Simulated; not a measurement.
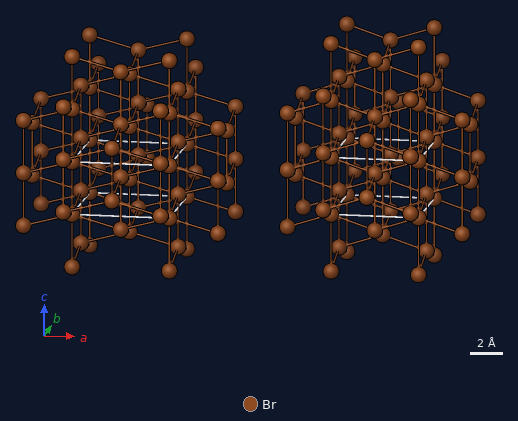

Two geometries of a crystal of Br (built on the beta-tin_141 type), drawn at one scale. One is the start of a relaxation, the other its converged end. Style: ball-and-stick. Shown: the conventional cell (2 times the calculation's cell), repeated 1 × 1 × 2 with one cell outlined, slightly off an axis. Lengths and directions refer to the drawn axes.

Computed with DFT PBEsol, scalar-relativistic, plane waves, PAW. Set-up: plane-wave cutoff 420 eV; k-point mesh 18 × 18 × 18; occupations gaussian; smearing width 0.1 eV; no spin polarisation; cell and atoms relaxed; force threshold 0.01 eV/Å; at most 80 steps.

Question: Which of the two is the end point?

Answer: The right one is the relaxed one. Case: beta-tin type (I4_1/amd, No. 141). No atom moves by more than 0.005 Å relative to the cell. Cell: a = b 6.201 → 5.572 Å (−10.1 %), c 3.383 → 3.662 Å (+8.3 %). Volume −12.6 %. Some distances before and after: Br–Br 3.214 → 2.933 Å, Br–Br 3.383 → 3.662 Å. The space group stays I4_1/amd (No. 141). After 6 accepted moves (7 points after the start) the energy has fallen by 0.303 eV per cell of the calculation. All forces vanish by symmetry, so only the cell relaxes. The pressure goes from −3.88 to 0.01 GPa. At 1 point the geometry stayed and the basis and grid were re-selected for the new cell (energy shift of 0.7 meV per cell of the calculation at most each time).

Run time: the PBEsol cell relaxation behind this (2 atoms in its input) took 1.7 min (wall time) on one thread (processor not recorded). The program was a development build.
